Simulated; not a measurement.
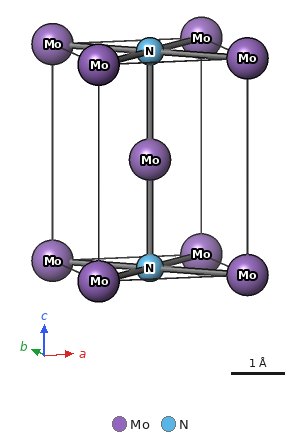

Lattice vibrations of crystalline Mo2N (a generated structure), space group P4/mmm (No. 123), at the zone centre. A ball-and-stick model of the cell of the calculation, seen slightly off an axis.

Method: DFT PBE, scalar-relativistic, plane waves, PAW. Set-up: plane-wave cutoff 420 eV; k-point mesh 16 × 16 × 12; occupations fermi dirac; smearing width 0.15 eV; no spin polarisation.

The frequencies depend somewhat on the k-mesh and the smearing.

> Which optical modes does it have, at what frequencies, and is it stable there?

The calculation's cell holds 3 atoms, so there are 6 optical modes, in 4 levels. The optical modes span 2E_u + 2A₂u. No level is unstable.

```json
{"level": "1", "symmetry": "E_u", "frequency (cm⁻¹)": "80", "activity": "infrared-active"}
{"level": "2", "symmetry": "A₂u", "frequency (cm⁻¹)": "112", "activity": "infrared-active"}
{"level": "3", "symmetry": "E_u", "frequency (cm⁻¹)": "457", "activity": "infrared-active"}
{"level": "4", "symmetry": "A₂u", "frequency (cm⁻¹)": "513", "activity": "infrared-active"}
```

In this calculation the crystal has no gap, so free carriers would screen its infrared response.

The displacement patterns (one member of each degenerate set):

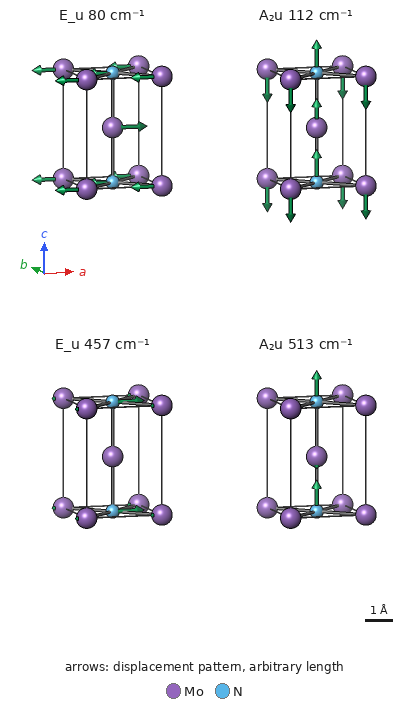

The PBE phonon run behind this took 4 min (wall time) on one thread of Arm Neoverse V2, with a peak memory of 1.5 GiB. The command was `dft run input.yaml --threads 1 --pin off --max-ram 3072MiB --backend cpu --events-out ev --progress --plain --runs-dir out`. The host was shared, and the program was a development build.
